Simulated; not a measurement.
# Transmission past a defect: Ni wire along [111], 6 atoms a period, Al in place of one Ni

Aim: how much does this defect scatter, and at which energies?

Main program and level: unnamed code; DFT PBE, plane waves, PAW; relaxation of a wire's period, in the first sound run; inputs show where later runs differ.

## (1) The structure

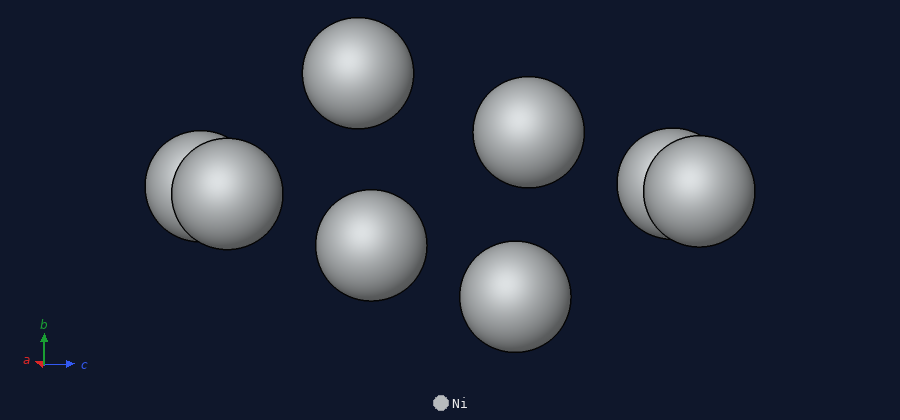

Start, viewed from the side, with the c axis across the page; nickel light grey. Some periodic images of atoms are drawn too.

The cell holds 6 atoms: 6 Ni. Cell: a = 9.289 Å, b = 9.674 Å, c = 6.097 Å, α = 90.0°, β = 90.0°, γ = 90.0°. Vacuum lies along a and b. The structure's axis is c.

## (2) Relaxing the period

Band widths follow the bond lengths, so the wire is relaxed first. The atoms and the third cell vector are free; the box across stays fixed as vacuum. Moments are seeded so that a magnetic state can form if it lies lower. A Fermi-Dirac smearing is set since the result may be a metal. The pressure printed is a third of the stress's trace over the whole box, vacuum included; only the stress along the axis is relaxed.

Contents of input.yaml:

```yaml
crystal:
  lattice:
    - [9.289, 0.0, 0.0]
    - [0.0, 9.674, 0.0]
    - [0.0, 0.0, 6.0968188426]
  atoms:
    - { symbol: Ni, position: [0.36602433, 0.500003513, 0.0], spin: 0.8 }
    - { symbol: Ni, position: [0.500000854, 0.425730514, 0.333333333], spin: 0.8 }
    - { symbol: Ni, position: [0.633977379, 0.648549511, 0.333333333], spin: 0.8 }
    - { symbol: Ni, position: [0.500000854, 0.574276512, 0.666666667], spin: 0.8 }
    - { symbol: Ni, position: [0.633977379, 0.351457515, 0.666666667], spin: 0.8 }
    - { symbol: Ni, position: [0.633977379, 0.500003513, 0.0], spin: 0.8 }
magnetization:
  spin_polarized: true
kpoints:
  mp_grid: { grid: [1, 1, 14] }
scf:
  occupations: { method: fermi_dirac, width: 0.05 }
hamiltonian:
  xc: pbe
relax:
  cell: { fix: [a, b, alpha, beta, gamma] }
  max_steps: 60
```

The run is started by

```
$ dft run input.yaml --threads 4 --pin off --max-ram 16384MiB --backend cpu --events-out ev --progress --plain --runs-dir out
```

Numbers of over 12 decimals in the logs are rounded to 6 here.

Log:

```text
Engine: dft, aarch64-unknown-linux-gnu
Pseudopotentials: kind: paw
Pseudopotential: Ni, paw, valence charge 18, recommended cutoff 420 eV (normal), Ni.paw
Functional definition: PBE
  parameter kappa = 0.804
  parameter beta = 0.066725
  exchange = pbe_x(kappa = kappa, mu = beta*pi^2/3)
  correlation = pbe_c(beta = beta)
Crystal: 6 atoms, lattice volume = 547.871 Å³
Basis set: ecut = 420 eV, 10723 PW (Γ), exchange–correlation on 128×144×90 points (8 copies of the dense FFT grid, shifted against one another)
Bands: 68, of which v1, the nominal top of the filled ones, is band 54 counted from 1 (53 counted from 0)
Symmetry: 2 space group operations
Space group: P2 (ITA 3), of the structure as read, at distance tolerance 8.2e-5 Å
Magnetic group: BNS 3.1 (UNI 8), of the structure as read, at distance tolerance 8.2e-5 Å
k-points: 8 of 14
Non-local potential: Ni, projectors of the file, l = 0: 3, l = 1: 2, l = 2: 3, l = 3: 1
PAW form: soft (Blöchl's): semilocal exchange-correlation on the pseudo side does not see the compensation charge
PAW one-centre angular grid: Ni, 590 points (default); XC on 64 Gauss nodes
Initial density: superposition of atomic densities (neutral atoms: chi_scale 0, normalization atom)
Starting moments: Σ|m| = 4.8 μB on 6 of 6 sites
Initial wavefunctions: pseudopotential atomic-orbital guess
Functional: x = pbe(κ = 0.804, μ = 0.219515), c = pbe(β = 0.066725)
SCF iter   1: F=—  HF=-35017.941001 eV  |F-HF|=—  |Δ(HF+E_count)|=         —  Δρ=3.09e-2 (↑3.09e-2 ↓2.29e-2)  dr2=1.69e1  dr2_m=3.23e-1  M=4.929 μB ∫|m|=5.194 μB  β_m=0.30  ethr=3.10e-3  ⟨swp⟩=8.8  Hψ=4882  notcnv=0  defer=8
Mixer restart at iter 1: flushing history
preconditioner: auto → LDOS  [metal: Δε(μ)=0.012 eV  Ē_g=4.269 eV  σ=0.050 eV  W_gap=0.06  n_scr=76 (ndim 8)  ℏωp=12.3 eV  f_vac=0.685  D(μ)=27.26/eV (n_scr^D=260)]
spin=Collinear: LDOS preconditioning applied to the charge; magnetization (m = ρ↑ − ρ↓) channel mixes plain (no charge-response kernel on spin).
SCF iter   2: F=—  HF=-35020.284284 eV  |F-HF|=—  |Δ(HF+E_count)|=    2.34e0  Δρ=1.89e-2 (↑1.89e-2 ↓1.13e-2)  dr2=4.92e0  dr2_m=3.78e-1  M=5.434 μB ∫|m|=5.662 μB  β_m=0.48  ethr=3.10e-3  ⟨swp⟩=3.0  Hψ=2075  notcnv=0  defer=42
SCF iter   3: F=—  HF=-35024.325861 eV  |F-HF|=—  |Δ(HF+E_count)|=    4.04e0  Δρ=7.84e-3 (↑7.84e-3 ↓4.20e-3)  dr2=4.87e-1  dr2_m=7.55e-2  M=5.714 μB ∫|m|=6.049 μB  β_m=0.66  ethr=3.10e-3  ⟨swp⟩=3.8  Hψ=1905  notcnv=0  defer=42
SCF iter   4: F=—  HF=-35025.518174 eV  |F-HF|=—  |Δ(HF+E_count)|=    1.19e0  Δρ=3.88e-3 (↑3.88e-3 ↓3.60e-3)  dr2=1.83e-1  dr2_m=4.73e-3  M=5.619 μB ∫|m|=6.099 μB  β_m=0.55  ethr=4.51e-4  ⟨swp⟩=3.6  Hψ=2118  notcnv=0  defer=53
SCF iter   5: F=—  HF=-35025.466302 eV  |F-HF|=—  |Δ(HF+E_count)|=         —  Δρ=3.27e-3 (↑1.14e-3 ↓3.27e-3)  dr2=1.18e-2  dr2_m=1.64e-2  M=5.573 μB ∫|m|=6.066 μB  β_m=1.00  ethr=1.69e-4  ⟨swp⟩=2.9  Hψ=1798  notcnv=0  defer=57  κ⁻¹=4.4e-3(r=3)
SCF iter   6: F=—  HF=-35025.495204 eV  |F-HF|=—  |Δ(HF+E_count)|=   2.89e-2  Δρ=2.29e-3 (↑2.29e-3 ↓1.03e-3)  dr2=8.90e-3  dr2_m=1.24e-2  M=5.365 μB ∫|m|=5.900 μB  β_m=0.55  ethr=4.63e-5  ⟨swp⟩=2.4  Hψ=1865  notcnv=0  defer=58
SCF iter   7: F=—  HF=-35025.485883 eV  |F-HF|=—  |Δ(HF+E_count)|=   9.32e-3  Δρ=1.52e-3 (↑5.64e-4 ↓1.52e-3)  dr2=4.30e-3  dr2_m=5.09e-3  M=5.304 μB ∫|m|=5.837 μB  β_m=0.54  ethr=8.24e-6  ⟨swp⟩=2.0  Hψ=1724  notcnv=0  defer=58
SCF iter   8: F=—  HF=-35025.498273 eV  |F-HF|=—  |Δ(HF+E_count)|=   1.24e-2  Δρ=7.10e-4 (↑5.49e-4 ↓7.10e-4)  dr2=2.82e-3  dr2_m=8.62e-4  M=5.252 μB ∫|m|=5.794 μB  β_m=0.61  ethr=3.98e-6  ⟨swp⟩=2.0  Hψ=1813  notcnv=0  defer=58
SCF iter   9: F=—  HF=-35025.499058 eV  |F-HF|=—  |Δ(HF+E_count)|=   7.85e-4  Δρ=2.78e-4 (↑1.11e-4 ↓2.78e-4)  dr2=1.86e-4  dr2_m=1.21e-4  M=5.209 μB ∫|m|=5.757 μB  β_m=0.80  ethr=2.61e-6  ⟨swp⟩=2.0  Hψ=1724  notcnv=0  defer=58
SCF iter  10: F=—  HF=-35025.499279 eV  |F-HF|=—  |Δ(HF+E_count)|=   2.21e-4  Δρ=1.97e-4 (↑4.37e-5 ↓1.97e-4)  dr2=1.01e-4  dr2_m=5.44e-5  M=5.213 μB ∫|m|=5.756 μB  β_m=0.90  ethr=1.72e-7  ⟨swp⟩=2.0  Hψ=1740  notcnv=0  defer=58
SCF iter  11: F=—  HF=-35025.499405 eV  |F-HF|=—  |Δ(HF+E_count)|=   1.25e-4  Δρ=1.44e-4 (↑5.22e-5 ↓1.44e-4)  dr2=1.10e-4  dr2_m=1.87e-5  M=5.212 μB ∫|m|=5.754 μB  β_m=0.90  ethr=9.32e-8  ⟨swp⟩=2.0  Hψ=1910  notcnv=0  defer=58
SCF iter  12: F=—  HF=-35025.499416 eV  |F-HF|=—  |Δ(HF+E_count)|=   1.13e-5  Δρ=6.60e-5 (↑3.52e-5 ↓6.60e-5)  dr2=2.69e-5  dr2_m=2.97e-6  M=5.211 μB ∫|m|=5.753 μB  β_m=0.84  ethr=9.32e-8  ⟨swp⟩=2.0  Hψ=1942  notcnv=0  defer=58
SCF iter  13: F=—  HF=-35025.499424 eV  |F-HF|=—  |Δ(HF+E_count)|=   7.64e-6  Δρ=2.74e-5 (↑8.31e-6 ↓2.74e-5)  dr2=1.53e-6  dr2_m=1.37e-6  M=5.214 μB ∫|m|=5.755 μB  β_m=0.92  ethr=2.49e-8  ⟨swp⟩=2.0  Hψ=1712  notcnv=0  defer=58
SCF iter  14: F=—  HF=-35025.499427 eV  |F-HF|=—  |Δ(HF+E_count)|=   3.02e-6  Δρ=1.35e-5 (↑5.61e-6 ↓1.35e-5)  dr2=7.84e-7  dr2_m=1.93e-7  M=5.216 μB ∫|m|=5.757 μB  β_m=0.94  ethr=1.41e-9  ⟨swp⟩=2.1  Hψ=1750  notcnv=0  defer=58
SCF iter  15: F=—  HF=-35025.499427 eV  |F-HF|=—  |Δ(HF+E_count)|=   3.52e-7  Δρ=1.48e-5 (↑4.39e-6 ↓1.48e-5)  dr2=8.98e-7  dr2_m=1.96e-7  M=5.216 μB ∫|m|=5.757 μB  β_m=0.97  ethr=7.26e-10  ⟨swp⟩=2.0  Hψ=1871  notcnv=0  defer=58
SCF iter  16: F=—  HF=-35025.499427 eV  |F-HF|=—  |Δ(HF+E_count)|=   1.30e-8  Δρ=7.29e-6 (↑1.89e-6 ↓7.29e-6)  dr2=7.41e-8  dr2_m=8.78e-8  M=5.216 μB ∫|m|=5.757 μB  β_m=0.99  ethr=7.26e-10  ⟨swp⟩=2.0  Hψ=1559  notcnv=0  defer=58
SCF iter  17: F=—  HF=-35025.499427 eV  |F-HF|=—  |Δ(HF+E_count)|=   1.91e-7  Δρ=6.72e-6 (↑2.01e-6 ↓6.72e-6)  dr2=1.85e-7  dr2_m=4.96e-8  M=5.216 μB ∫|m|=5.757 μB  β_m=0.99  ethr=6.86e-11  ⟨swp⟩=2.0  Hψ=1804  notcnv=0  defer=58
SCF iter  18: F=—  HF=-35025.499427 eV  |F-HF|=—  |Δ(HF+E_count)|=   1.97e-7  Δρ=5.33e-6 (↑2.20e-6 ↓5.33e-6)  dr2=1.46e-7  dr2_m=2.50e-8  M=5.216 μB ∫|m|=5.757 μB  β_m=0.99  ethr=6.86e-11  ⟨swp⟩=2.1  Hψ=1936  notcnv=0  defer=58
SCF iter  19: F=—  HF=-35025.499427 eV  |F-HF|=—  |Δ(HF+E_count)|=   1.17e-7  Δρ=6.46e-6 (↑1.42e-6 ↓6.46e-6)  dr2=1.60e-7  dr2_m=4.31e-8  M=5.216 μB ∫|m|=5.757 μB  β_m=1.00  ethr=6.86e-11  ⟨swp⟩=2.0  Hψ=1954  notcnv=0  defer=58
SCF iter  20: F=—  HF=-35025.499427 eV  |F-HF|=—  |Δ(HF+E_count)|=   6.35e-8  Δρ=3.14e-6 (↑8.86e-7 ↓3.14e-6)  dr2=3.50e-8  dr2_m=1.09e-8  M=5.216 μB ∫|m|=5.757 μB  β_m=1.00  ethr=6.86e-11  ⟨swp⟩=2.0  Hψ=1930  notcnv=0  defer=58
[...]
Basis set: ecut = 420 eV, 9191 PW (Γ), exchange–correlation on 128×144×72 points (8 copies of the dense FFT grid, shifted against one another)
Initial wavefunctions: pseudopotential atomic-orbital guess (no wavefunctions were taken with the density)
iter 1 solved again at ethr=3.65e-6 eV; its pass at ethr=3.10e-3 eV (dr2=3.94e-3 eV) is discarded
SCF iter   1: F=—  HF=-35027.703093 eV  |F-HF|=—  |Δ(HF+E_count)|=         —  Δρ=4.91e-4 (↑1.24e-4 ↓4.91e-4)  dr2=9.28e-4  dr2_m=2.41e-4  M=5.050 μB ∫|m|=5.521 μB  β_m=0.65  ethr=3.65e-6  ⟨swp⟩=3.1  Hψ=7621  notcnv=0
preconditioner: auto → LDOS  [metal: Δε(μ)=0.038 eV  Ē_g=4.745 eV  σ=0.050 eV  W_gap=0.19  n_scr=22 (ndim 8)  ℏωp=13.3 eV  f_vac=0.722  D(μ)=11.67/eV (n_scr^D=74)]
spin=Collinear: LDOS preconditioning applied to the charge; magnetization (m = ρ↑ − ρ↓) channel mixes plain (no charge-response kernel on spin).
SCF iter   2: F=—  HF=-35027.703102 eV  |F-HF|=—  |Δ(HF+E_count)|=   9.25e-6  Δρ=1.45e-4 (↑1.43e-4 ↓1.45e-4)  dr2=3.67e-4  dr2_m=8.90e-7  M=5.040 μB ∫|m|=5.513 μB  β_m=0.55  ethr=8.59e-7  ⟨swp⟩=2.0  Hψ=1212  notcnv=0
SCF iter   3: F=—  HF=-35027.703056 eV  |F-HF|=—  |Δ(HF+E_count)|=   4.60e-5  Δρ=9.55e-5 (↑8.74e-5 ↓9.55e-5)  dr2=3.06e-5  dr2_m=3.12e-5  M=5.030 μB ∫|m|=5.504 μB  β_m=0.78  ethr=3.40e-7  ⟨swp⟩=1.0  Hψ=1088  notcnv=0
SCF iter   4: F=—  HF=-35027.703145 eV  |F-HF|=—  |Δ(HF+E_count)|=   8.93e-5  Δρ=1.46e-4 (↑1.46e-4 ↓8.14e-5)  dr2=1.48e-4  dr2_m=5.31e-6  M=5.028 μB ∫|m|=5.502 μB  β_m=0.78  ethr=2.83e-8  ⟨swp⟩=2.0  Hψ=2166  notcnv=0
SCF iter   5: F=—  HF=-35027.703108 eV  |F-HF|=—  |Δ(HF+E_count)|=   3.72e-5  Δρ=3.02e-5 (↑3.02e-5 ↓1.62e-5)  dr2=1.01e-5  dr2_m=1.39e-6  M=5.022 μB ∫|m|=5.497 μB  β_m=0.68  ethr=2.83e-8  ⟨swp⟩=2.0  Hψ=1825  notcnv=0
SCF iter   6: F=—  HF=-35027.703106 eV  |F-HF|=—  |Δ(HF+E_count)|=   1.96e-6  Δρ=1.30e-5 (↑1.30e-5 ↓7.92e-6)  dr2=4.22e-7  dr2_m=3.48e-7  M=5.020 μB ∫|m|=5.495 μB  β_m=0.73  ethr=9.36e-9  ⟨swp⟩=2.0  Hψ=1570  notcnv=0
SCF iter   7: F=—  HF=-35027.703106 eV  |F-HF|=—  |Δ(HF+E_count)|=   7.07e-9  Δρ=5.81e-6 (↑2.32e-6 ↓5.81e-6)  dr2=1.64e-7  dr2_m=2.95e-8  M=5.019 μB ∫|m|=5.494 μB  β_m=0.69  ethr=3.91e-10  ⟨swp⟩=2.0  Hψ=1784  notcnv=0
SCF iter   8: F=—  HF=-35027.703106 eV  |F-HF|=—  |Δ(HF+E_count)|=   3.82e-8  Δρ=1.53e-6 (↑1.38e-6 ↓1.53e-6)  dr2=7.18e-9  dr2_m=6.39e-9  M=5.019 μB ∫|m|=5.494 μB  β_m=0.74  ethr=1.52e-10  ⟨swp⟩=2.0  Hψ=1576  notcnv=0
SCF iter   9: F=—  HF=-35027.703106 eV  |F-HF|=—  |Δ(HF+E_count)|=   4.15e-9  Δρ=6.99e-7 (↑5.90e-7 ↓6.99e-7)  dr2=2.77e-9  dr2_m=7.08e-10  M=5.019 μB ∫|m|=5.494 μB  β_m=0.75  ethr=6.65e-12  ⟨swp⟩=2.0  Hψ=1955  notcnv=0
SCF iter  10: F=—  HF=-35027.703105 eV  |F-HF|=—  |Δ(HF+E_count)|=   9.50e-7  Δρ=3.83e-7 (↑2.73e-7 ↓3.83e-7)  dr2=6.11e-10  dr2_m=2.24e-10  M=5.019 μB ∫|m|=5.494 μB  β_m=0.87  ethr=2.56e-12  ⟨swp⟩=3.9  Hψ=2259  notcnv=0
SCF iter  11: F=—  HF=-35027.703105 eV  |F-HF|=—  |Δ(HF+E_count)|=   6.05e-9  Δρ=2.16e-7 (↑1.35e-7 ↓2.16e-7)  dr2=2.36e-10  dr2_m=4.50e-11  M=5.019 μB ∫|m|=5.494 μB  β_m=0.94  ethr=1.00e-12  ⟨swp⟩=2.1  Hψ=1613  notcnv=0
SCF iter  12: F=—  HF=-35027.703105 eV  |F-HF|=—  |Δ(HF+E_count)|=  1.16e-10  Δρ=1.04e-7 (↑8.15e-8 ↓1.04e-7)  dr2=8.90e-11  dr2_m=1.05e-11  M=5.019 μB ∫|m|=5.494 μB  β_m=0.77  ethr=1.00e-12  ⟨swp⟩=2.0  Hψ=1602  notcnv=0
SCF iter  13: F=—  HF=-35027.703105 eV  |F-HF|=—  |Δ(HF+E_count)|=  1.02e-10  Δρ=8.56e-8 (↑7.39e-8 ↓8.56e-8)  dr2=5.92e-11  dr2_m=1.24e-12  M=5.019 μB ∫|m|=5.494 μB  β_m=0.59  ethr=1.00e-12  ⟨swp⟩=2.0  Hψ=1310  notcnv=0
SCF iter  14: F=-35027.703105 eV  HF=-35027.703105 eV  |F-HF|=2.91e-11  |Δ(HF+E_count)|=    0.00e0  Δρ=7.30e-8 (↑1.43e-8 ↓7.30e-8)  dr2=2.49e-11  dr2_m=5.46e-12  M=5.019 μB ∫|m|=5.494 μB  ethr=1.00e-12  ⟨swp⟩=3.0  Hψ=3321  notcnv=0
SCF 14 converged in 14 iterations: F = -35027.703105 eV  dr2 = 2.49e-11
relax step  14: F+E_penalty+E_count = -35027.70310501 eV  Δ(F+E_penalty+E_count) = +7.438e-3 eV  max|allowed force component| = 1.725e-3 eV/Å  Δτ_max = 0.0000 Å  P = +0.025 GPa  Ω = 468.538 Å³  fix = [a, b, alpha, beta, gamma]  reactions: a +0.006, b +0.070 GPa; alpha -0.004 GPa/rad  stress off target by 4.69e-4 GPa on what of the cell is left free  SCF on the basis re-selected at this cell (its energy is not comparable with the rows above)  (14 SCF iters)
basis re-selected at this cell: Δ(F+E_penalty+E_count) = +7.438e-3 eV, ΔP = +0.003 GPa vs the last step (what re-selecting the basis moved, of the pressure what is left beyond the Pulay correction that the steps carried, after the strain that the cell walked since its last selection, with what the two solves' SCF thresholds leave and, on support functions, any second-order correction that the steps lacked; it is no measure of the basis error at this ecutwfc). The dense FFT grid was sized anew with the basis: this SCF ran on 64×72×36 points, the steps before it on 64×72×45, so part of this shift can come from that change (see relax.cell in the input reference). [rest of the remark cut]
SCF converged after 14 iterations
Magnetization: 5.0187 μB (56.5094 up, 51.4906 down)
Absolute magnetization: 5.4973 μB (∫|ρ↑−ρ↓|, with the PAW one-centre terms)
Spin contamination: 0.0785 ħ² per cell (⟨S²⟩ above its minimum at these occupations)
Per-site moments (μB) at R_I (Å): [(0.815774, 0.947008), (0.812886, 0.938209), (0.831350, 0.942724), (0.812886, 0.938209), (0.831350, 0.942724), (0.815775, 0.947023)]
Free energy (F): -35027.703105 eV
Harris-Foulkes:  -35027.703105 eV  (|F-HF|=2.91e-11)
Internal energy: -35027.605003 eV  (E = F + TS)
E sigma→0 (E₀):  -35027.654054 eV
Entropy (-TS):   -0.098102 eV (-16.350 meV/atom)
Fermi energy:    -1.050163 eV
--- Per-component energies (eV) ---
  E_band       = -3731.780112
  E_kinetic    = 1690.772223
  E_local      = -65070.469424  (includes V_loc(G=0)·N_el)
  E_nonlocal   = 3852.997600
  E_hartree    = 29819.555146
  E_xc         = -493.307620
  E_vxc        = -634.458495  (∫ρ·V_xc dr)
  E_paw        = -9810.338161  (= ΣΔE_a)
  E_vpaw       = -3209.734734  (= ΣTr[D̂ρ^β])
  E_aug_tail   = 0.002889  (compensation charges beyond the density's cutoff)
  E_ewald      = 4983.182345
  E_smearing   = -0.098102  (= −TS)
  E_closure    = 0.000000  (closes the sum)
  Σ components = -35027.703105   (vs F -35027.703105, Δ=0.00e0)
--- Forces (eV/Å), atoms counted from 1 ---
  atom   1  Ni     0.00062147     0.00000000     0.00000000
  atom   2  Ni     0.00012098     0.00025935    -0.00049963
  atom   3  Ni     0.00000080     0.00094027    -0.00172533
  atom   4  Ni     0.00012098    -0.00025935     0.00049963
  atom   5  Ni     0.00000080    -0.00094027     0.00172533
  atom   6  Ni    -0.00088145     0.00000000    -0.00000000
  max |Σ_I F_I| component: 1.64e-5 eV/Å
--- Stress (GPa, compression-positive) ---
        0.005966       0.000000       0.000000
        0.000000       0.069582       0.004440
        0.000000       0.004440      -0.000469
  P = ⅓ Tr σ = 0.0250 GPa (0.250 kbar)
--- Relaxed structure (13 steps of the walk, 13 accepted, 1 SCFs on fresh bases) ---
  F+E_penalty+E_count = -35027.70310501 eV   max|allowed force component| = 1.725e-3 eV/Å   (the final SCF, on the basis selected at the relaxed cell)
  cell:  # Å, volume = 468.5383 Å³
    - [9.289, 0.0, 0.0]
    - [0.0, 9.674, 0]
    - [0.0, 0, 5.213988]
  atoms:
    - { symbol: Ni, position: [0.417995, 0.500003513, 0] }
    - { symbol: Ni, position: [0.544657, 0.417092, 0.345381] }
    - { symbol: Ni, position: [0.544661, 0.659523, 0.239985] }
    - { symbol: Ni, position: [0.544657, 0.582916, 0.654619] }
    - { symbol: Ni, position: [0.544661, 0.340484, 0.760015] }
    - { symbol: Ni, position: [0.671327, 0.500003513, 0] }
```

The job ended after 4.5 min (4 threads of Arm Neoverse V2, shared host; peak memory 1.2 GiB; 17 min of CPU time).

Step by step:

```csv
step,energy less that of the first step (eV),largest force component (eV/Å),pressure (GPa),volume (Å³)
1,0.0000,1.6357,-2.22,547.87
2,-0.8609,0.8924,-1.27,531.46
3,-0.9804,1.0692,1.13,504.74
4,-1.1241,0.2107,-0.08,503.03
5,-1.2003,0.3562,0.08,513.44
6,-1.4102,0.5184,-0.30,501.53
7,-1.6781,0.7003,-0.52,496.94
8,-1.9873,0.7631,-0.64,486.21
9,-2.1732,0.3414,-0.02,474.89
10,-2.2092,0.1042,-0.01,469.99
11,-2.2109,0.0127,0.03,469.68
12,-2.2111,0.0108,0.02,468.20
13,-2.2111,0.0020,0.02,468.54
14*,-2.2037,0.0017,0.03,468.54
```

Relaxation steps marked * repeat the geometry before them on a plane-wave basis chosen anew for their cell, so energy and pressure can jump there.

The run keeps the 2 symmetry operations that it works with, so distortions that break them were not tested.

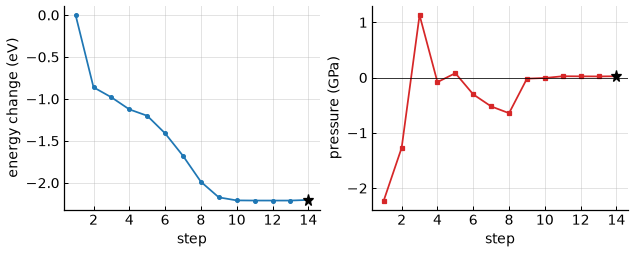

Energy and pressure along the relaxation. Stars mark steps on a basis chosen anew.

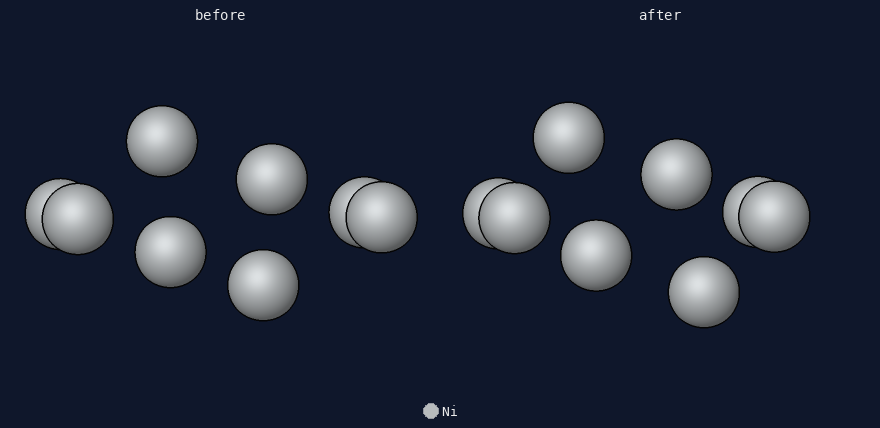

The structure before and after the relaxation, drawn at the same scale.

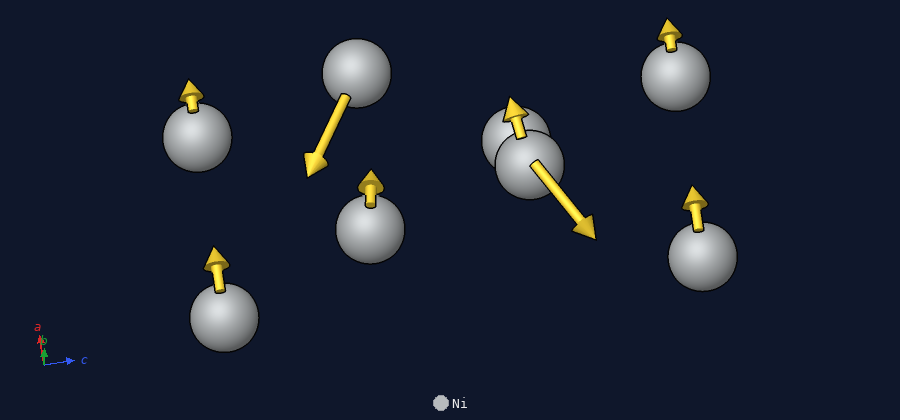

Displacements in the relaxation, exaggerated, measured against the changing cell; the longest in the cell stands for 0.97 Å. Some periodic images of atoms are drawn too.

```csv
cell as run,before,after,change
c (Å),6.097,5.214,-14.5 %
```

The atoms that moved most (Å, along periodic axes as changes of fractional coordinates times the final cell, across vacuum about the mean position):

```csv
atom,dx,dy,dz,length
Ni5,-0.830,-0.106,0.487,0.968
Ni3,-0.830,0.106,-0.487,0.968
Ni1,0.483,0.000,0.000,0.483
Ni2,0.415,-0.084,0.063,0.428
Ni4,0.415,0.084,-0.063,0.428
Ni6,0.347,0.000,0.000,0.347
```

The relaxed structure:

```xyz
6
Lattice="9.2890 0.0000 0.0000 0.0000 9.6740 0.0000 0.0000 0.0000 5.2140" Properties=species:S:1:pos:R:3
Ni    3.8828    4.8370    0.0000
Ni    5.0593    4.0349    1.8008
Ni    5.0594    6.3802    1.2513
Ni    5.0593    5.6391    3.4132
Ni    5.0594    3.2938    3.9627
Ni    6.2360    4.8370    0.0000
```

This step gave:

```
energy at zero smearing    : -35027.6541 eV
total moment               : 5.019 μB
absolute moment            : 5.497 μB
cell length along the wire : 5.214 Å
```

(Continued in part 2 of 4.)

[Logs are printed without paths, hosts, clocks, repeated set-up lines and the standing remarks that a program may print on its own settings, such as how far it seeks lower states.]

[Hosts, paths, dates, database ids (printed as entryN), source tags and the programs' standing remarks are cut or masked in the printed files.]
